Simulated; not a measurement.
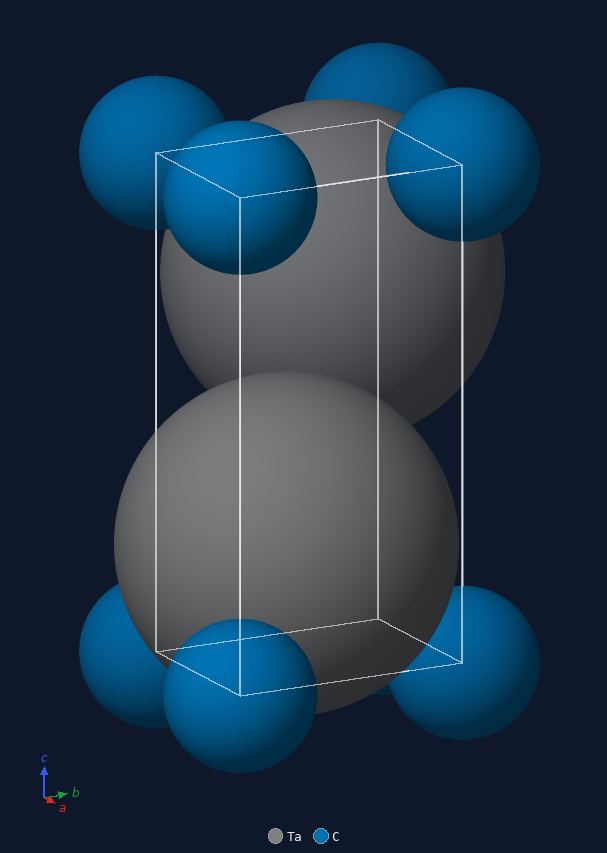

A space-filling rendering, viewed slightly off an axis. The parallelepiped is the conventional unit cell.

Ta$_{2}$C, space group P-3m1 (No. 164), a = 3.122 Å, b = 3.122 Å, c = 4.962 Å, α = 90.00°, β = 90.00°, γ = 120.00°. The model was built from a structure type filled with these elements by a generator (whether the compound takes this form wasn't checked). Earlier steps of the study may have refined or changed the cell and positions. It was the input of a calculation with the program.

This one geometry was computed with an electronic-structure code (DFT, plane waves, PAW) at three levels of theory: PBE, LDA and r2SCAN.

Question: Which level gives the highest pressure at this volume, and what does that say about its equilibrium volume?

Answer: Highest: PBE (0.0 GPa), which points to the largest equilibrium volume. Lowest, with the smallest volume: LDA (-12.0 GPa). Levels within 0.5 GPa of each other can't be told apart.

Question: How does the band gap change with the level of theory?

Answer: All levels give a metal.

Question: Collect the results in a table.

Answer:
| level | cutoff (eV) | k-mesh of the run's cell | gap (eV) | pressure (GPa) |
| --- | --- | --- | --- | --- |
| PBE | 420 | 18×18×10 | metal | 0.0 |
| LDA | 420 | 18×18×10 | metal | -12.0 |
| r2SCAN | 500 | 18×18×10 | metal | -3.0 |

Gaps are taken on the k-mesh or band path of each run.

Wall time of the runs with 3 atoms in the input: LDA single point, 60 s; PBE single point, 64 s; r2SCAN single point, 1.8 min. They ran on one thread of Intel Xeon at 2.7 GHz. Launch command: `dft run input.yaml --threads 1 --pin off --max-ram 2560MiB --backend cpu --events-out ev --progress --plain --runs-dir out`. The times give a sense of scale, and aren't a controlled comparison. The hosts were shared with other jobs. The program was a development build.
